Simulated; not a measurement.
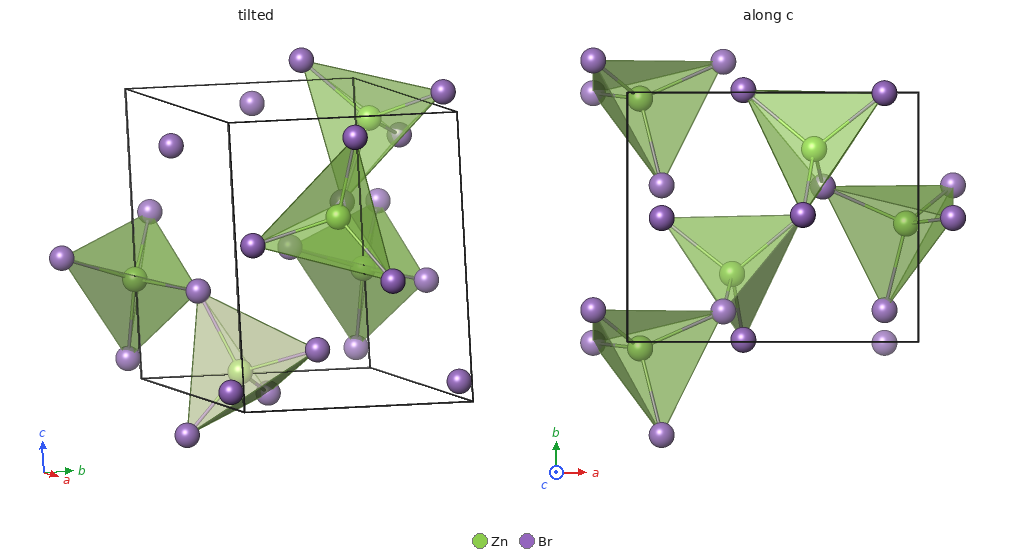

Structure drawing (polyhedral), viewed slightly off an axis and along the c axis. Thin lines show the conventional unit cell, with boundary atoms drawn in all their periodic places. A few atoms beyond the faces are included.

ZnBr₂, space group P2_1 (No. 4), a = 7.818 Å, b = 6.618 Å, c = 7.857 Å, α = 90.00°, β = 98.97°, γ = 90.00°. Provenance: a structure type filled with these elements by a generator (whether the compound takes this form wasn't checked). Earlier steps of the study may have refined or changed the cell and positions. A calculation with the program used it as input.

This one geometry was computed with an electronic-structure code (DFT, plane waves, PAW) at three levels of theory: PBE, LDA and r2SCAN.

Which level gives the highest pressure at this volume, and what does that say about its equilibrium volume?

Answer. Highest: PBE (0.0 GPa), which points to the largest equilibrium volume. Lowest, with the smallest volume: LDA (-3.2 GPa). Levels within 0.5 GPa of each other can't be told apart.

How does the band gap change with the level of theory?

Answer. LDA: a gap of 2.83 eV, direct; PBE: a gap of 3.09 eV, direct; r2SCAN: a gap of 3.68 eV, direct.

Collect the results in a table.

Answer.
| level | cutoff (eV) | k-mesh of the run's cell | gap (eV) | pressure (GPa) |
| --- | --- | --- | --- | --- |
| PBE | 420 | 4×4×4 | 3.09 | 0.0 |
| LDA | 420 | 4×4×4 | 2.83 | -3.2 |
| r2SCAN | 500 | 4×4×4 | 3.68 | -1.3 |

Gaps are taken on the k-mesh, the band path or extra points of each run.

Wall times with 12 atoms in the input: LDA single point, 2.6 min; PBE single point, 2.8 min; r2SCAN single point, 4.4 min. They ran on 4 threads of Arm Neoverse V2. Launch command: `dft run input.yaml --threads 4 --pin off --max-ram 8192MiB --backend cpu --events-out ev --progress --plain --runs-dir out`. Each time covers all that its run computed. The hosts were shared, and the program was a development build.
